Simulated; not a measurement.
**Geometry relaxation of Si$_{16}$H (part 1 of 2)**

The run: geometry relaxation of Si$_{16}$H (defect cell, 17 atoms in the cell). Method and program: DFT PBEsol, scalar-relativistic, plane waves, PAW, spin-polarised.

It belongs to a series of runs on one base structure; here: end point B relaxed.

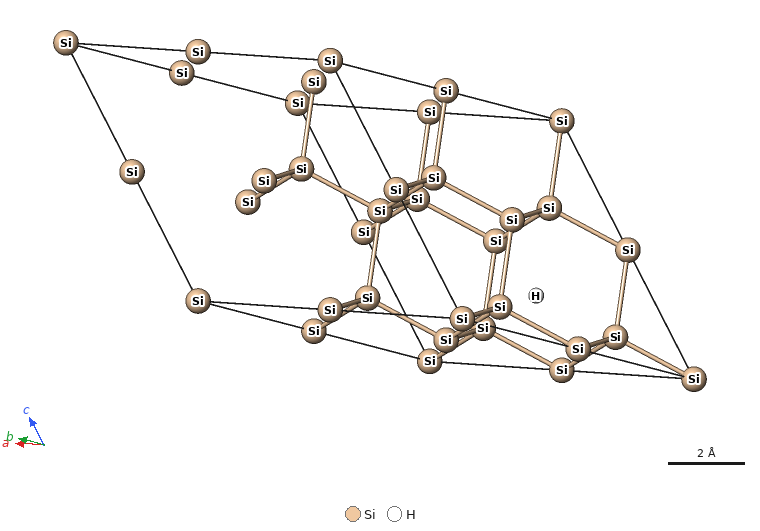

Fig. 1: The structure as given in the input (ball-and-stick view of the cell of the calculation, seen at an oblique angle). An atom can appear more than once, as a periodic image.

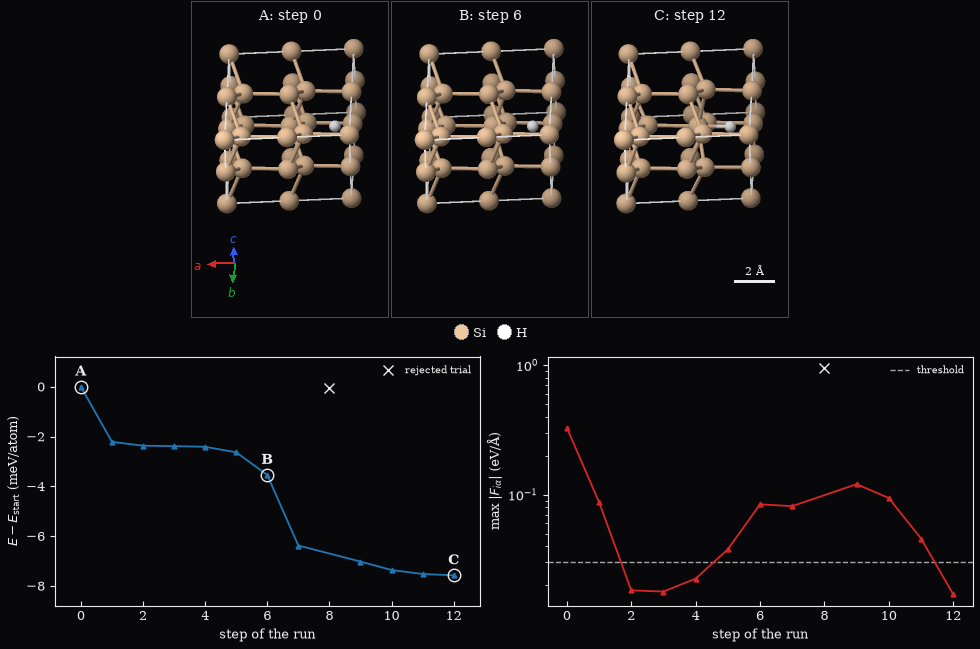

Fig. 2: Frames of the relaxation (ball-and-stick view of the cell of the calculation (origin shifted), seen at an oblique angle) above the curves, on which the letters mark them (the first geometry is step 0 here and step 1 in the log).

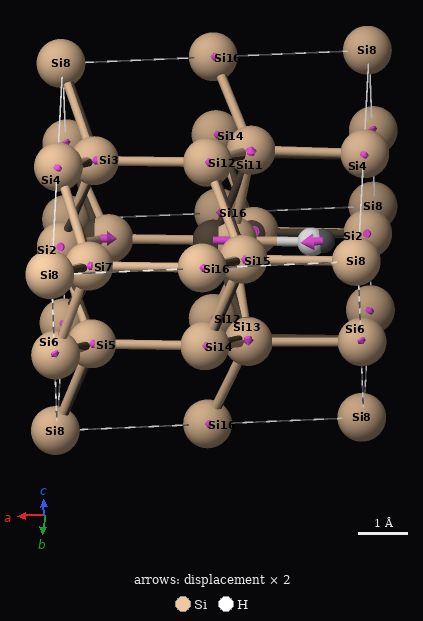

Fig. 3: Start (faint) and end (solid) with the displacements as pink arrows, magnified 2 times (ball-and-stick view of the cell of the calculation (origin shifted), seen at an oblique angle). Over 12 geometry steps the energy falls by 7.6 meV per atom. The largest force component goes from 0.33 to 0.017 eV/Å. The line search rejected the trial step at point 8 (counted from 0) and went back. The atom that moves furthest is Si10 (0.41 Å). Largest moves by element: Si 0.41 Å, H 0.24 Å. The cell doesn't change. Distances before and after: Si10–H17 2.285 → 1.643 Å, Si1–Si10 2.351 → 2.582 Å, Si11–Si12 2.351 → 2.332 Å, Si2–Si9 2.351 → 2.370 Å. New near contacts form: Si10–H17 (2.28 → 1.64 Å). Among the angles that change: Si4–Si11–Si10 109.5° → 98.4°, Si1–Si10–Si9 109.5° → 99.4°, Si9–Si10–Si11 109.5° → 117.4°. (Atoms are counted from 1 in the order of the input.)

These pictures come from the run below.

### Input
```yaml
crystal:
  lattice:
    - [0.0, 5.43, 5.43]
    - [5.43, 0.0, 5.43]
    - [5.43, 5.43, 0.0]
  atoms:
    - { symbol: Si, position: [0.0, 0.0, 0.0] }
    - { symbol: Si, position: [0.125, 0.125, 0.125] }
    - { symbol: Si, position: [0.0, 0.0, 0.5] }
    - { symbol: Si, position: [0.125, 0.125, 0.625] }
    - { symbol: Si, position: [0.0, 0.5, 0.0] }
    - { symbol: Si, position: [0.125, 0.625, 0.125] }
    - { symbol: Si, position: [0.0, 0.5, 0.5] }
    - { symbol: Si, position: [0.125, 0.625, 0.625] }
    - { symbol: Si, position: [0.5, 0.0, 0.0] }
    - { symbol: Si, position: [0.625, 0.125, 0.125] }
    - { symbol: Si, position: [0.5, 0.0, 0.5] }
    - { symbol: Si, position: [0.625, 0.125, 0.625] }
    - { symbol: Si, position: [0.5, 0.5, 0.0] }
    - { symbol: Si, position: [0.625, 0.625, 0.125] }
    - { symbol: Si, position: [0.5, 0.5, 0.5] }
    - { symbol: Si, position: [0.625, 0.625, 0.625] }
    - { symbol: H, position: [0.26063771, 0.24166655, 0.24929997], spin: 1.0 }
magnetization:
  spin_polarized: true
basis:
  ecutwfc: 420.0
kpoints:
  mp_grid: { grid: [2, 2, 2] }
hamiltonian:
  xc: pbesol
scf:
  occupations: { method: gaussian, width: 0.05 }
  lower_state_search: "off"
relax:
  f_tol: 0.03
  max_steps: 60
  adjacent_minimum: "off"
```

Launch command:
```bash
dft run input.yaml --threads 2 --pin off --max-ram 5120MiB --backend cpu --events-out ev --progress --plain --runs-dir out
```

### What the program printed
```
Engine: dft, x86_64-unknown-linux-gnu
Pseudopotentials: kind: paw
Pseudopotential: Si, paw, valence charge 4, recommended cutoff 420 eV (normal), Si.paw
Pseudopotential: H, paw, valence charge 1, recommended cutoff 420 eV (normal), H.paw
Functional definition: PBEsol
  exchange = pbesol_x
  correlation = pbesol_c
Crystal: 17 atoms, lattice volume = 320.206 Å³
Basis set: ecut = 420 eV, 6231 PW (Γ), exchange–correlation on 108×108×108 points (8 copies of the dense FFT grid, shifted against one another)
Bands: 50, of which v1, the nominal top of the filled ones, is band 33 counted from 1 (32 counted from 0)
Symmetry: 1 space group operations
Space group: P1 (ITA 1), of the structure as read, at distance tolerance 6.8e-5 Å
Magnetic group: BNS 1.1 (UNI 1), of the structure as read, at distance tolerance 6.8e-5 Å
k-points: 8
Non-local potential: Si, projectors of the file, l = 0: 2, l = 1: 2, l = 2: 2
Non-local potential: H, projectors of the file, l = 0: 2, l = 1: 1
PAW form: soft (Blöchl's): semilocal exchange-correlation on the pseudo side does not see the compensation charge
PAW frozen core: Si, regenerated for the run's functional, and the local potential with it (the file was generated under x = pbe(κ = 0.804, μ = 0.2195149727645171), c = pbe(β = 0.06672455060314922))
PAW one-centre angular grid: Si, 110 points (default); XC on 64 Gauss nodes
PAW one-centre angular grid: H, 110 points (default); XC on 64 Gauss nodes
Starting moments: Σ|m| = 1 μB on 1 of 17 sites
Initial wavefunctions: pseudopotential atomic-orbital guess
Functional: x = pbesol(κ = 0.804, μ = 0.12345679012345678), c = pbesol(β = 0.046)
SCF iter   1: F=—  HF=-9958.001689 eV  |F-HF|=—  |Δ(HF+E_count)|=         —  Δρ=2.40e-2 (↑2.40e-2 ↓2.35e-2)  dr2=6.35e0  dr2_m=4.00e-2  M=0.899 μB ∫|m|=0.907 μB  β_m=0.30  ethr=3.10e-3  ⟨swp⟩=10.9  Hψ=4606  notcnv=0  defer=6
preconditioner: auto → Resta (q_TF=auto, 2.092 Å⁻¹)  ε∞=5.2  [insulator: Δε(μ)=0.423 eV  Ē_g=8.149 eV  σ=0.050 eV  W_gap=0.80  n_scr=58 (ndim 8)  ℏωp=16.7 eV  f_vac=0.000  D(μ)=5.26/eV (n_scr^D=26)  ε∞_Penn≈5.2]
spin=Collinear: Resta preconditioning applied to the charge; magnetization (m = ρ↑ − ρ↓) channel mixes plain (no charge-response kernel on spin).
SCF iter   2: F=—  HF=-9957.258815 eV  |F-HF|=—  |Δ(HF+E_count)|=   7.43e-1  Δρ=1.79e-2 (↑1.79e-2 ↓1.75e-2)  dr2=3.59e0  dr2_m=2.72e-2  M=0.913 μB ∫|m|=0.923 μB  β_m=0.30  ethr=3.10e-3  ⟨swp⟩=1.8  Hψ=965  notcnv=0  defer=11
SCF iter   3: F=—  HF=-9956.339586 eV  |F-HF|=—  |Δ(HF+E_count)|=   9.19e-1  Δρ=8.19e-3 (↑3.18e-3 ↓8.19e-3)  dr2=2.85e-1  dr2_m=7.16e-2  M=0.427 μB ∫|m|=0.493 μB  β_m=0.30  ethr=3.10e-3  ⟨swp⟩=3.3  Hψ=1340  notcnv=0  defer=11
SCF iter   4: F=—  HF=-9956.429063 eV  |F-HF|=—  |Δ(HF+E_count)|=   8.95e-2  Δρ=6.67e-3 (↑2.27e-3 ↓6.67e-3)  dr2=2.14e-1  dr2_m=4.54e-2  M=0.418 μB ∫|m|=0.468 μB  β_m=0.30  ethr=4.39e-4  ⟨swp⟩=2.2  Hψ=948  notcnv=0  defer=150
SCF iter   5: F=—  HF=-9956.627988 eV  |F-HF|=—  |Δ(HF+E_count)|=   1.99e-1  Δρ=7.56e-3 (↑7.56e-3 ↓4.70e-3)  dr2=8.89e-1  dr2_m=8.29e-3  M=0.915 μB ∫|m|=0.920 μB  β_m=1.00  ethr=3.29e-4  ⟨swp⟩=3.3  Hψ=1605  notcnv=0  defer=150
SCF iter   6: F=—  HF=-9956.474021 eV  |F-HF|=—  |Δ(HF+E_count)|=   1.54e-1  Δρ=3.33e-3 (↑1.94e-3 ↓3.33e-3)  dr2=2.85e-2  dr2_m=1.79e-2  M=0.455 μB ∫|m|=0.489 μB  β_m=0.30  ethr=3.29e-4  ⟨swp⟩=3.1  Hψ=1423  notcnv=0  defer=150
SCF iter   7: F=—  HF=-9956.492545 eV  |F-HF|=—  |Δ(HF+E_count)|=   1.85e-2  Δρ=2.42e-3 (↑2.42e-3 ↓1.67e-3)  dr2=2.54e-3  dr2_m=1.20e-2  M=0.449 μB ∫|m|=0.480 μB  β_m=0.30  ethr=4.39e-5  ⟨swp⟩=2.1  Hψ=1174  notcnv=0  defer=150
SCF iter   8: F=—  HF=-9956.502352 eV  |F-HF|=—  |Δ(HF+E_count)|=   9.81e-3  Δρ=1.70e-3 (↑1.37e-3 ↓1.70e-3)  dr2=1.47e-3  dr2_m=6.89e-3  M=0.439 μB ∫|m|=0.467 μB  β_m=0.30  ethr=3.91e-6  ⟨swp⟩=2.3  Hψ=1206  notcnv=0  defer=150
Mixer restart at iter 8: flushing history
spin-set hold released at iteration 8 (site moments contracting): the magnetisation degrees of freedom join the quasi-Newton model from the next iteration; the mixer history was flushed
SCF iter   9: F=—  HF=-9956.508269 eV  |F-HF|=—  |Δ(HF+E_count)|=   5.92e-3  Δρ=1.32e-3 (↑1.11e-3 ↓1.32e-3)  dr2=6.66e-4  dr2_m=4.32e-3  M=0.434 μB ∫|m|=0.460 μB  β_m=0.62  ethr=2.27e-6  ⟨swp⟩=2.0  Hψ=1026  notcnv=0  defer=150
SCF iter  10: F=—  HF=-9956.517443 eV  |F-HF|=—  |Δ(HF+E_count)|=   9.17e-3  Δρ=1.94e-4 (↑1.94e-4 ↓1.53e-4)  dr2=1.08e-5  dr2_m=8.57e-5  M=0.417 μB ∫|m|=0.434 μB  β_m=0.79  ethr=1.02e-6  ⟨swp⟩=3.5  Hψ=1501  notcnv=0  defer=150
SCF iter  11: F=—  HF=-9956.517603 eV  |F-HF|=—  |Δ(HF+E_count)|=   1.61e-4  Δρ=2.53e-5 (↑2.36e-5 ↓2.53e-5)  dr2=2.16e-6  dr2_m=1.56e-6  M=0.415 μB ∫|m|=0.430 μB  β_m=0.89  ethr=1.66e-8  ⟨swp⟩=5.0  Hψ=2514  notcnv=0
iter 12 did not close the SCF: its close was put off for a magnetic moment that had not settled (scf_convergence_deferred on its scf_iter line)
SCF iter  12: F=-9956.517607 eV  HF=-9956.517607 eV  |F-HF|=1.29e-8  |Δ(HF+E_count)|=   3.78e-6  Δρ=6.53e-6 (↑6.51e-6 ↓6.53e-6)  dr2=3.22e-7  dr2_m=6.15e-8  M=0.416 μB ∫|m|=0.430 μB  β_m=0.89  ethr=3.32e-9  ⟨swp⟩=1.5  Hψ=2094  notcnv=0
SCF iter  13: F=-9956.517607 eV  HF=-9956.517607 eV  |F-HF|=3.21e-9  |Δ(HF+E_count)|=   1.67e-7  Δρ=1.29e-6 (↑7.47e-7 ↓1.29e-6)  dr2=7.92e-9  dr2_m=2.05e-9  M=0.416 μB ∫|m|=0.430 μB  ethr=4.96e-10  ⟨swp⟩=1.0  Hψ=2001  notcnv=0
SCF 1 converged in 13 iterations: F = -9956.517607 eV  dr2 = 7.92e-9
  greatest PAW one-centre occupation: 0.642 electrons in one spin orbital (limit 2), on the Si atom at site 0 (counted from 0), in its partial waves of l = 0
relax step   1: F+E_penalty+E_count = -9956.51760732 eV  Δ(F+E_penalty+E_count) = +0.000e0 eV  max|allowed force component| = 3.288e-1 eV/Å  Δτ_max = 0.0000 Å  (13 SCF iters, dr2 threshold 2.25e-5 eV, accepted)
Initial density: handed on by an earlier stage of this run
Starting moments: Σ|m| = 1 μB on 1 of 17 sites; this step starts from the density that it was given
Initial wavefunctions: those handed on with the density
iter 1 solved again at ethr=9.92e-6 eV; its pass at ethr=3.10e-3 eV (dr2=6.45e-3 eV) is discarded
SCF iter   1: F=—  HF=-9956.555201 eV  |F-HF|=—  |Δ(HF+E_count)|=         —  Δρ=8.76e-4 (↑7.56e-4 ↓8.76e-4)  dr2=7.46e-3  dr2_m=6.36e-4  M=0.406 μB ∫|m|=0.421 μB  β_m=0.30  ethr=9.92e-6  ⟨swp⟩=2.8  Hψ=2525  notcnv=0  defer=150
preconditioner: auto → Resta (q_TF=auto, 2.092 Å⁻¹)  ε∞=5.4  [insulator: Δε(μ)=0.191 eV  Ē_g=7.975 eV  σ=0.050 eV  W_gap=0.77  n_scr=58 (ndim 8)  ℏωp=16.7 eV  f_vac=0.000  D(μ)=5.58/eV (n_scr^D=26)  ε∞_Penn≈5.4]
spin=Collinear: Resta preconditioning applied to the charge; magnetization (m = ρ↑ − ρ↓) channel mixes plain (no charge-response kernel on spin).
SCF iter   2: F=—  HF=-9956.554901 eV  |F-HF|=—  |Δ(HF+E_count)|=   3.00e-4  Δρ=6.18e-4 (↑5.25e-4 ↓6.18e-4)  dr2=2.57e-3  dr2_m=3.59e-4  M=0.406 μB ∫|m|=0.421 μB  β_m=0.55  ethr=9.92e-6  ⟨swp⟩=1.8  Hψ=669  notcnv=0  defer=150
SCF iter   3: F=—  HF=-9956.555172 eV  |F-HF|=—  |Δ(HF+E_count)|=   2.71e-4  Δρ=1.62e-4 (↑1.30e-4 ↓1.62e-4)  dr2=1.40e-4  dr2_m=2.68e-5  M=0.403 μB ∫|m|=0.417 μB  β_m=0.68  ethr=3.96e-6  ⟨swp⟩=2.0  Hψ=1035  notcnv=0  defer=150
SCF iter   4: F=—  HF=-9956.555228 eV  |F-HF|=—  |Δ(HF+E_count)|=   5.61e-5  Δρ=2.09e-5 (↑2.01e-5 ↓2.09e-5)  dr2=9.81e-6  dr2_m=5.84e-7  M=0.402 μB ∫|m|=0.416 μB  β_m=0.80  ethr=2.15e-7  ⟨swp⟩=2.0  Hψ=1134  notcnv=0  defer=150
iter 5 did not close the SCF: its close was put off for a magnetic moment that had not settled (scf_convergence_deferred on its scf_iter line)
SCF iter   5: F=-9956.555228 eV  HF=-9956.555229 eV  |F-HF|=1.82e-7  |Δ(HF+E_count)|=   6.99e-7  Δρ=8.13e-6 (↑5.72e-6 ↓8.13e-6)  dr2=7.04e-7  dr2_m=8.19e-8  M=0.402 μB ∫|m|=0.415 μB  β_m=0.90  ethr=1.04e-8  ⟨swp⟩=4.0  Hψ=2107  notcnv=0
SCF iter   6: F=-9956.555229 eV  HF=-9956.555229 eV  |F-HF|=3.82e-8  |Δ(HF+E_count)|=   1.75e-7  Δρ=1.76e-6 (↑1.76e-6 ↓1.40e-6)  dr2=5.88e-8  dr2_m=2.42e-9  M=0.402 μB ∫|m|=0.415 μB  ethr=1.08e-9  ⟨swp⟩=1.6  Hψ=2168  notcnv=0
SCF 2 converged in 6 iterations: F = -9956.555229 eV  dr2 = 5.88e-8
  greatest PAW one-centre occupation: 0.640 electrons in one spin orbital (limit 2), on the Si atom at site 0 (counted from 0), in its partial waves of l = 0
[...]
relax step   2: F+E_penalty+E_count = -9956.55522869 eV  Δ(F+E_penalty+E_count) = -3.762e-2 eV  max|allowed force component| = 8.759e-2 eV/Å  Δτ_max = 0.0349 Å  (6 SCF iters, dr2 threshold 6.76e-6 eV, accepted)
preconditioner: auto → Resta (q_TF=auto, 2.092 Å⁻¹)  ε∞=5.4  [insulator: Δε(μ)=0.185 eV  Ē_g=7.977 eV  σ=0.050 eV  W_gap=0.76  n_scr=58 (ndim 8)  ℏωp=16.7 eV  f_vac=0.000  D(μ)=5.68/eV (n_scr^D=26)  ε∞_Penn≈5.4]
spin=Collinear: Resta preconditioning applied to the charge; magnetization (m = ρ↑ − ρ↓) channel mixes plain (no charge-response kernel on spin).
relax step   3: F+E_penalty+E_count = -9956.55788945 eV  Δ(F+E_penalty+E_count) = -2.661e-3 eV  max|allowed force component| = 1.823e-2 eV/Å  Δτ_max = 0.0165 Å  (7 SCF iters, accepted)
preconditioner: auto → Resta (q_TF=auto, 2.092 Å⁻¹)  ε∞=5.4  [insulator: Δε(μ)=0.178 eV  Ē_g=7.977 eV  σ=0.050 eV  W_gap=0.74  n_scr=58 (ndim 8)  ℏωp=16.7 eV  f_vac=0.000  D(μ)=5.63/eV (n_scr^D=26)  ε∞_Penn≈5.4]
spin=Collinear: Resta preconditioning applied to the charge; magnetization (m = ρ↑ − ρ↓) channel mixes plain (no charge-response kernel on spin).
relax step   4: F+E_penalty+E_count = -9956.55818959 eV  Δ(F+E_penalty+E_count) = -3.001e-4 eV  max|allowed force component| = 1.784e-2 eV/Å  Δτ_max = 0.0064 Å  (6 SCF iters, accepted)
preconditioner: auto → Resta (q_TF=auto, 2.092 Å⁻¹)  ε∞=5.4  [insulator: Δε(μ)=0.174 eV  Ē_g=7.977 eV  σ=0.050 eV  W_gap=0.72  n_scr=58 (ndim 8)  ℏωp=16.7 eV  f_vac=0.000  D(μ)=5.55/eV (n_scr^D=26)  ε∞_Penn≈5.4]
spin=Collinear: Resta preconditioning applied to the charge; magnetization (m = ρ↑ − ρ↓) channel mixes plain (no charge-response kernel on spin).
relax step   5: F+E_penalty+E_count = -9956.55864394 eV  Δ(F+E_penalty+E_count) = -4.544e-4 eV  max|allowed force component| = 2.245e-2 eV/Å  Δτ_max = 0.0101 Å  (6 SCF iters, accepted)
preconditioner: auto → Resta (q_TF=auto, 2.092 Å⁻¹)  ε∞=5.4  [insulator: Δε(μ)=0.149 eV  Ē_g=7.980 eV  σ=0.050 eV  W_gap=0.62  n_scr=58 (ndim 8)  ℏωp=16.7 eV  f_vac=0.000  D(μ)=4.89/eV (n_scr^D=26)  ε∞_Penn≈5.4]
spin=Collinear: Resta preconditioning applied to the charge; magnetization (m = ρ↑ − ρ↓) channel mixes plain (no charge-response kernel on spin).
relax step   6: F+E_penalty+E_count = -9956.56238738 eV  Δ(F+E_penalty+E_count) = -3.743e-3 eV  max|allowed force component| = 3.784e-2 eV/Å  Δτ_max = 0.0415 Å  (7 SCF iters, accepted)
preconditioner: auto → Resta (q_TF=auto, 2.092 Å⁻¹)  ε∞=5.4  [insulator: Δε(μ)=0.095 eV  Ē_g=7.981 eV  σ=0.050 eV  W_gap=0.50  n_scr=58 (ndim 8)  ℏωp=16.7 eV  f_vac=0.000  D(μ)=4.09/eV (n_scr^D=14)  ε∞_Penn≈5.4]
spin=Collinear: Resta preconditioning applied to the charge; magnetization (m = ρ↑ − ρ↓) channel mixes plain (no charge-response kernel on spin).
  greatest PAW one-centre occupation: 0.641 electrons in one spin orbital (limit 2), on the Si atom at site 0 (counted from 0), in its partial waves of l = 0
```

The PBEsol relaxation behind this (17 atoms in its input) took 50 s of wall time on 2 threads of Intel Xeon 6975P-C (Granite Rapids), with a peak memory of 0.74 GiB. The host was shared, so the time is rough. The program was a development build.
